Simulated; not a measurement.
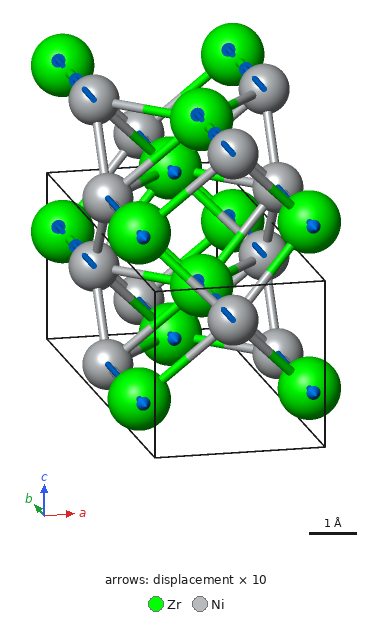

This is a relaxation of crystalline ZrNi (built on the CrB type). The starting structure is drawn; blue arrows show the displacements (the part carried along by the change of the cell is left out), 10 times their true length.

The picture is a ball-and-stick view of the conventional cell (2 times the calculation's cell), repeated 1 × 1 × 2 with one cell outlined, seen slightly off an axis. Lengths and directions refer to the drawn axes.

Theory: DFT PBE, scalar-relativistic, plane waves, PAW.

Input
```yaml
crystal:
  lattice:
    - [1.8621463443, -4.9207883049, 0.0]
    - [1.8621463443, 4.9207883049, 0.0]
    - [0.0, 0.0, 3.6697701041]
  atoms:
    - { symbol: Zr, position: [0.85475, 0.14525, 0.25] }
    - { symbol: Zr, position: [0.14525, 0.85475, 0.75] }
    - { symbol: Ni, position: [0.564, 0.436, 0.25], spin: 0.8 }
    - { symbol: Ni, position: [0.436, 0.564, 0.75], spin: 0.8 }
basis:
  ecutwfc: 420
  ecutrho_ratio: 4
kpoints:
  mp_grid: { grid: [10, 10, 10] }
hamiltonian:
  xc: pbe
scf:
  occupations: { method: gaussian, width: 0.05 }
output:
  forces: true
  stress: true
  eigenvalues: true
  populations: true
magnetization:
  spin_polarized: true
relax:
  f_tol: 0.01
  max_steps: 60
  cell: { stress_tol: 0.04 }
```

Launched with:
```bash
dft run input.yaml --threads 2 --pin off --max-ram 2662MiB --backend cpu --events-out ev --progress --plain --runs-dir out
```

### What did the optimiser do to the structure, and how much energy did it gain?

The largest moves relative to the cell, 0.19 Å, are those of Ni3 and Ni4. Ni4 goes along +b. Largest moves by element: Ni 0.19 Å, Zr 0.07 Å. The volume changes by −0.1 %, with a 3.724 → 3.293 Å (−11.6 %), b 9.842 → 10.017 Å (+1.8 %), c 3.670 → 4.074 Å (+11.0 %). Some distances before and after: Zr1–Zr1 3.724 → 3.293 Å, Ni3–Ni4 2.226 → 2.633 Å, Zr1–Zr2 3.329 → 3.440 Å, Zr1–Ni3 2.861 → 2.785 Å. The space group stays Cmcm (No. 63). After 12 accepted moves (14 points after the start) the energy has fallen by 0.547 eV per cell of the calculation. Largest force component: 1.6 eV/Å at the start, 0.0019 eV/Å at the end. Pressure: 3.22 GPa at the start and −0.02 GPa at the end. The SCF was repeated twice at an unchanged geometry on a basis and grid sized afresh for the cell, which shifted the energy by 5.0 meV per cell of the calculation at most. The program noted that the starting moments weren't kept.

The PBE cell relaxation behind this (4 atoms in its input) took 11 min (wall time) on 2 threads of Intel Xeon Platinum 8175M (Skylake/Cascade Lake), with a peak memory of 0.93 GiB. The host was shared, so the time is rough. The program was a development build.
